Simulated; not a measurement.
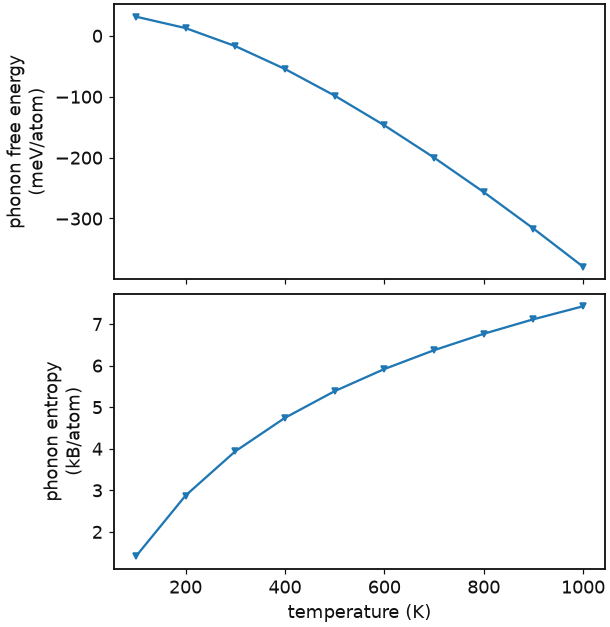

The plot gives the computed phonon free energy and phonon entropy against temperature for ThS, space group Fm-3m (No. 225) (cell built by us, not taken from a database).

Structure:
```
CELL_PARAMETERS angstrom
0.00000 2.82713 2.82713
2.82713 0.00000 2.82713
2.82713 2.82713 0.00000
ATOMIC_POSITIONS crystal
Th 0.50000 0.50000 0.50000
S 0.00000 0.00000 0.00000
```

Calculation: plane-wave density functional theory, PAW datasets, Gaussian smearing 0.15 eV: harmonic lattice thermodynamics at fixed volume from displacements in the supercell given; kB is Boltzmann's constant. Level: PBEsol, no spin polarisation.

PAW set soft_2; wave cutoff 420 eV; k mesh of unit cell 10×10×10; supercell (2, 2, 2).

**What does the phonon free energy do across the range?**

It falls from 31 meV/atom at temperature 100 K to −379 meV/atom at 1000 K.

**Read off the course of the phonon entropy.**

It rises from 1.409 kB/atom at temperature 100 K to 7.425 kB/atom at 1000 K.

**What does the calculation give for the zero point phonon energy?**

36.1 meV/atom.

Caveats: a metal or a gap under 0.1 eV, low and unstable modes depend on mesh and smearing.

The PBEsol phonon run behind this took 31 s (wall time) on 4 threads of Arm Neoverse V2, with a peak memory of 1.4 GiB. Launch command: `dft run input.yaml --threads 4 --pin off --max-ram 8192MiB --backend cpu --events-out ev --progress --plain --runs-dir out`. The host was shared with other jobs. The program was a development build.
